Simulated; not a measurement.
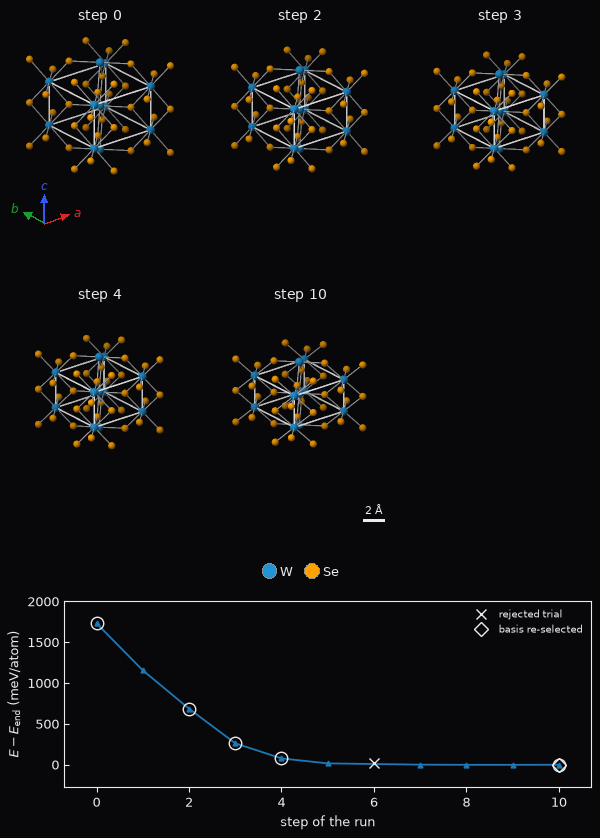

Frames of a relaxation of solid WSe₂ (built on the rutile type), marked on the history of the run. The picture is a ball-and-stick view of the cell of the calculation, seen from a free direction.

Computed with DFT, PBEsol, plane waves, PAW. (plane-wave cutoff 420 eV; k-point mesh 4 × 4 × 4; occupations fermi dirac; smearing width 0.03 eV; no spin polarisation; cell and atoms relaxed; force threshold 0.01 eV/Å; at most 120 steps)

> Describe the path.

After 8 accepted moves (10 points after the start) the energy has fallen by 1733 meV per atom. Largest force component: 0.56 eV/Å at the start, 0.00065 eV/Å at the end. Pressure: −18.93 GPa at the start and −0.01 GPa at the end. The line search rejected the trial step at point 6 of the run, counted from 0. The SCF was repeated once at an unchanged geometry on a basis and grid sized afresh for the cell, which shifted the energy by 0.9 meV per atom at most. The largest moves relative to the cell, 0.17 Å, are those of Se atoms. W stays in place. Cell: a = b 6.988 → 6.128 Å (−12.3 %), c 4.612 → 3.341 Å (−27.6 %). Volume −44.3 %. Among the contacts that change: Se–Se 4.612 → 3.341 Å, Se–W 3.014 → 2.476 Å, Se–W 3.005 → 2.498 Å. Among the angles between lasting bonds that change: Se–W–Se 79.8° → 96.1°, Se–W–Se 100.2° → 83.9°, W–Se–W 100.2° → 83.9°. The space group stays P4_2/mnm (No. 136). The run took 39 s on 2 threads of AMD EPYC 7R13 Processor (Zen 3), with other jobs on the host, peak memory 0.74 GiB. From step 0 to 2: Se atoms move most (0.07 Å), volume −21.6 %, energy −1046 meV per atom. From step 2 to 3: Se atoms move most (0.10 Å), volume −14.9 %, energy −424 meV per atom. From step 3 to 4: Se atoms move most (0.03 Å), volume −11.5 %, energy −186 meV per atom. From step 4 to 10: Se atoms move most (0.11 Å), volume −5.6 %, energy −77.6 meV per atom.
